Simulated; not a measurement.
System: Cu.

Input file:

```
crystal:
  lattice:
    - [2.455742289, 0.0, 0.0]
    - [0.0, 2.455742289, 0.0]
    - [0.0, 0.0, 2.455742289]
  atoms:
    - { symbol: Cu, position: [0.0, 0.0, 0.0] }
hamiltonian:
  xc: blyp
  pseudopotentials:
    kind: paw
    paw:
      Cu: "pseudopotentials/Cu.paw"
basis:
  ecutwfc: 420
  fft_grid_basis: typed
kpoints:
  mp_grid: { grid: [14, 14, 14], shift: [0, 0, 0] }
magnetization:
  spin_polarized: false
scf:
  occupations: { method: fermi_dirac, width: 0.1 }
  lower_state_search: "off"
output:
  stress: true
  write_density: true
  write_potential: true
  elf: true
  volumetric_format: npy
```

Below, planes, directions and counts refer to the conventional cell (a = 2.46 Å, b = 2.46 Å, c = 2.46 Å, α = 90.00°, β = 90.00°, γ = 90.00°).

Space group Pm-3m; set up as Cu, simple cubic; a generated structure, not necessarily the stable one; a base cell at its own volume; computed without spin polarisation.

Theory: DFT, BLYP, plane waves (420 eV) with PAW, scalar-relativistic.

### What can the converged valence pseudo-density and electron localisation function tell about the bonding?

Cu–Cu (2.46 Å): ρ is about 0.3 e/Å³ halfway; the ELF is about 0.20 at the midpoint (no shared electron pair shows on this line).

### Does the calculation make it a metal, or give it a gap?

It is metallic or semimetallic at this level of theory: no gap opens.

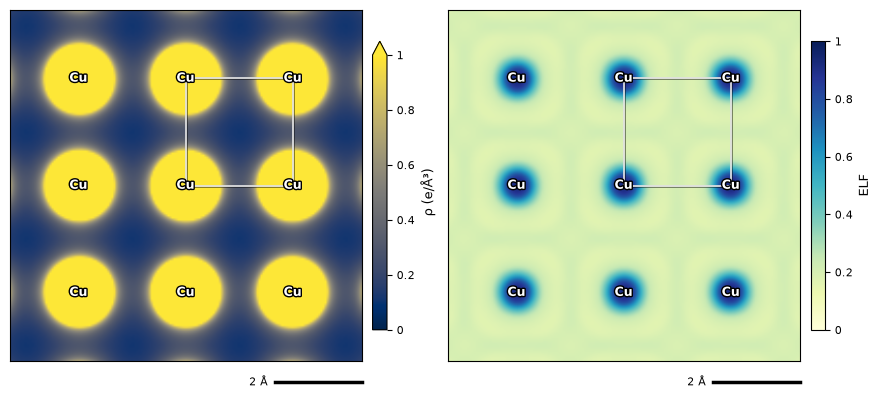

Computed valence pseudo-density and electron localisation function on the (001) plane of the conventional cell, in this order. 

The BLYP equation of state behind this took 1.9 s on 2 threads of Arm Neoverse N1. The host was shared with other jobs. The program was a development build.
